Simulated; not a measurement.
A series of calculations on Th$_{3}$N$_{4}$

Part 1: Relaxation

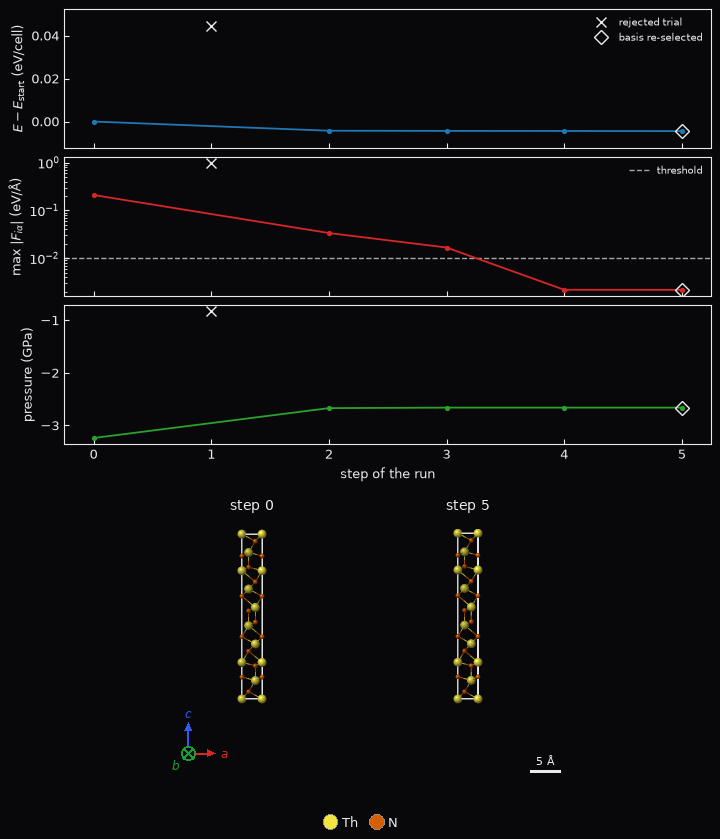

First and last geometry of a relaxation of solid Th₃N₄ (built on the Th3N4 type), with the history of the run. A ball-and-stick model of the conventional cell (3 times the calculation's cell), seen along the b axis. Lengths and directions refer to the drawn axes.

Case: volume × 1.020.

Computed with an electronic-structure code, DFT PBE, scalar-relativistic, plane waves, PAW. (plane-wave cutoff 420 eV; k-point mesh 8 × 8 × 8; occupations gaussian; smearing width 0.05 eV; no spin polarisation; cell relaxed at fixed volume; force threshold 0.01 eV/Å; at most 40 steps)

Question: Did the run converge, and what did it change?

Answer: It converged. Over 3 accepted moves (5 points after the start) the energy falls by 4.5 meV per cell of the calculation. The largest force component goes from 0.21 to 0.0022 eV/Å. Pressure: −3.24 GPa at the start and −2.66 GPa at the end. The line search rejected the trial step at point 1 of the run, counted from 0. The SCF was repeated once at an unchanged geometry on a basis and grid sized afresh for the cell, which shifted the energy by 0.1 meV per cell of the calculation at most. The largest moves relative to the cell, 0.010 Å, are those of Th atoms. By element the largest moves are Th 0.010 Å, N 0.005 Å. The drawn cell changes at constant volume: a = b 3.904 → 3.894 Å (−0.3 %), c 27.663 → 27.811 Å (+0.5 %). Some distances before and after: N–Th 2.934 → 2.944 Å, N–Th 2.329 → 2.322 Å. The space group stays R-3m (No. 166). The run took 30 s on 4 threads of Arm Neoverse V2, with other jobs on the host, peak memory 0.61 GiB.

Part 2: Relaxation

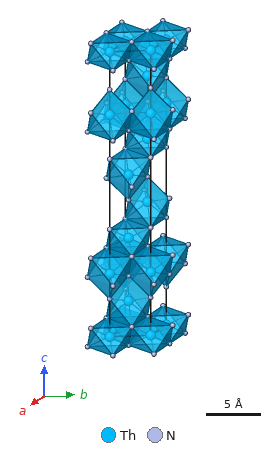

This is the input geometry for a relaxation of solid Th$_{3}$N$_{4}$ (built on the Th3N4 type) (coarse preliminary run). Style: polyhedral. Shown: the conventional cell (3 times the calculation's cell), slightly off an axis. Lengths and directions refer to the drawn axes.

Case: volume 17.057 Å^3/atom.

Level of theory: DFT PBE, scalar-relativistic, plane waves, PAW.

The input:
```yaml
crystal:
  lattice:
    - [1.9333207696, 1.1162032668, 9.2216427305]
    - [-1.9333207696, 1.1162032668, 9.2216427305]
    - [0.0, -2.2324065335, 9.2216427305]
  atoms:
    - { symbol: Th, position: [0.0, 0.0, 0.0] }
    - { symbol: Th, position: [0.2215304705, 0.2215304705, 0.2215304705] }
    - { symbol: Th, position: [0.7784695295, 0.7784695295, 0.7784695295] }
    - { symbol: "N", position: [0.1327481279, 0.1327481279, 0.1327481279] }
    - { symbol: "N", position: [0.8672518721, 0.8672518721, 0.8672518721] }
    - { symbol: "N", position: [0.3768073804, 0.3768073804, 0.3768073804] }
    - { symbol: "N", position: [0.6231926196, 0.6231926196, 0.6231926196] }
basis:
  ecutwfc: 420
  ecutrho_ratio: 4
kpoints:
  mp_grid: { grid: [6, 6, 6] }
hamiltonian:
  xc: pbe
scf:
  occupations: { method: gaussian, width: 0.05 }
output:
  forces: true
  stress: true
  eigenvalues: true
relax:
  f_tol: 0.01
  max_steps: 40
  cell: { stress_tol: 0.1, fix: [volume] }
```

Run as
```bash
dft run input.yaml --threads 4 --pin off --max-ram 8192MiB --backend cpu --events-out ev --progress --plain --runs-dir out
```

> What does the optimiser find from here?

The largest moves relative to the cell, 0.009 Å, are those of Th2 and Th3. Th3 goes along −c. Largest moves by element: Th 0.009 Å, N 0.005 Å. The drawn cell changes at constant volume: a = b 3.867 → 3.879 Å (+0.3 %), c 27.665 → 27.491 Å (−0.6 %). Some distances before and after: Th2–N7 2.925 → 2.915 Å, Th2–N5 2.306 → 2.313 Å, Th1–N6 2.536 → 2.540 Å. The space group stays R-3m (No. 166). The energy falls by 0.7 meV per atom in 3 accepted moves (5 points after the start). Largest force component: 0.19 eV/Å at the start, 0.00048 eV/Å at the end. The pressure goes from 0.57 to −0.06 GPa. The line search rejected the trial step at point 1 of the run, counted from 0. The SCF was repeated once at an unchanged geometry on a basis and grid sized afresh for the cell, which shifted the energy by less than 0.05 meV per atom at most. The run took 15 s on 4 threads of Arm Neoverse V2, with other jobs on the host, peak memory 0.52 GiB.

Final geometry:

```
Th N
1.0
     1.93944    1.11974    9.16354
    -1.93944    1.11974    9.16354
     0.00000   -2.23947    9.16354
Th N
3 4
Direct
  0.00000 0.00000 0.00000
  0.22185 0.22185 0.22185
  0.77815 0.77815 0.77815
  0.13257 0.13257 0.13257
  0.86743 0.86743 0.86743
  0.37693 0.37693 0.37693
  0.62307 0.62307 0.62307
```

Part 3: A change

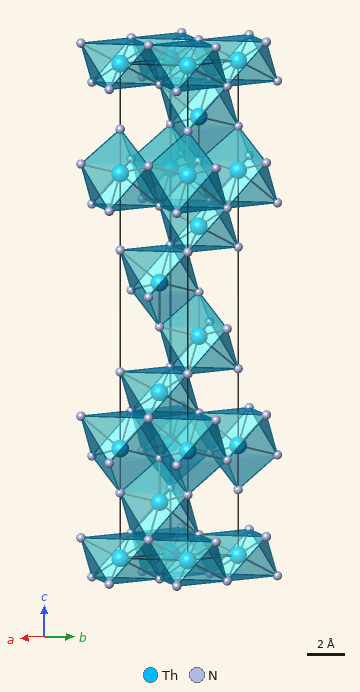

This is a crystal of Th₃N₄ (built on the Th3N4 type). The picture is a polyhedral view of the conventional cell (3 times the calculation's cell), seen from a free direction. Lengths and directions refer to the drawn axes.

These are results of an electronic-structure code, DFT PBE, scalar-relativistic, plane waves, PAW, not measurements. Set-up: plane-wave cutoff 420 eV; k-point mesh 8 × 8 × 8; occupations gaussian; smearing width 0.05 eV; no spin polarisation.

Change: The cell is strained by +0.5 % in a general direction near [3 −2 −1], −0.5 % in a general direction near [3 −1 1], none along the third axis (volume 0.0 %), the atoms keeping their fractional coordinates. No relaxation follows.

### What does the calculation give for the changed structure?

The energy changes by less than 1 meV per atom. Pressure: −0.1 GPa before, 0.0 GPa after. The principal stresses (compression positive) are 0.9 GPa in a general direction near [3 −1 1], −0.9 GPa roughly along [3 −2 −1], none along the third axis. The largest forces, 0.081 eV/Å, act on 2 Th atoms of the calculation's cell. Among the bonded contacts that change: N–Th 2.915 → 2.902 to 2.927 Å, N–Th 2.540 → 2.531 to 2.549 Å, N–Th 2.313 → 2.308 to 2.318 Å. The space group (tolerance 0.01 Å) goes from R-3m (No. 166) to P-1 (No. 2).
